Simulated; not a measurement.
System: rocksalt TlCl, space group Fm-3m, 2 atoms in the primitive cell, relaxed with r2SCAN; cubic a = 6.433 Å. Starting point: HSE06, built-in PAW set, no spin polarisation, no spin-orbit coupling, 4×4×4 k mesh, 420 eV cutoff, fixed occupations. Many-body step: G0W0 with empty bands 250, screening cutoff 140 eV and frequency treatment contour deformation.

In HSE06 the smallest gap over these k points is 3.16 eV, with direct gaps of 3.16 eV at L, 4.58 eV at (0.00, 0.25, −0.25) and 6.41 eV at W.

**What does G0W0 give?**

Over the k points that were corrected, the smallest gap goes from 3.16 eV in HSE06 (direct at L) to 4.16 eV in G0W0 (direct at L), a change of +1.00 eV (+32 %). Counted from the valence top, the lowest empty level moves by +1.00 eV at L, +1.07 eV at (0.00, 0.25, −0.25) and +1.18 eV at W: a spread of 0.18 eV on a mean of 1.08 eV, so one scissor shift describes this level only roughly. Only two empty levels a point were corrected, so a higher one could drop under them. The quasiparticle weight (renormalisation factor) lies between 0.79 and 0.84 for the top filled and first empty levels.

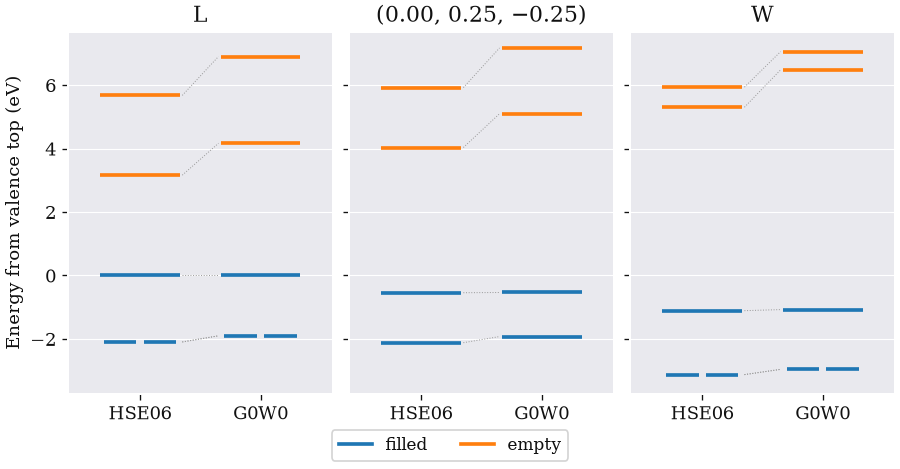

Levels at L, (0.00, 0.25, −0.25) and W in HSE06 and in G0W0, each set counted from its own valence top. Degenerate partners of corrected states are drawn at the same energy at named points, and can be missing at the others.

| k point | HSE06 direct gap (eV) | G0W0 direct gap (eV) |
| --- | --- | --- |
| L | 3.16 | 4.16 |
| (0.00, 0.25, −0.25) | 4.58 | 5.63 |
| W | 6.41 | 7.55 |

The k mesh is coarse (spacing up to 0.42 Å⁻¹), so the values aren't converged, least of all with exact exchange. Spin-orbit coupling is left out, which matters for Tl. The PAW data sets were made with another functional. The usual form of TlCl is CsCl-type. Bands, cutoffs and mesh are finite, so these values aren't at the basis limit.

Run time: the run behind this (2 atoms in its input) needed 4.8 min of wall time on 2 threads (processor not recorded). Command: `dft run input.yaml --threads 2 --pin off --max-ram 3686MiB --backend cpu --events-out ev --progress --plain --runs-dir out`. The program was a development build.
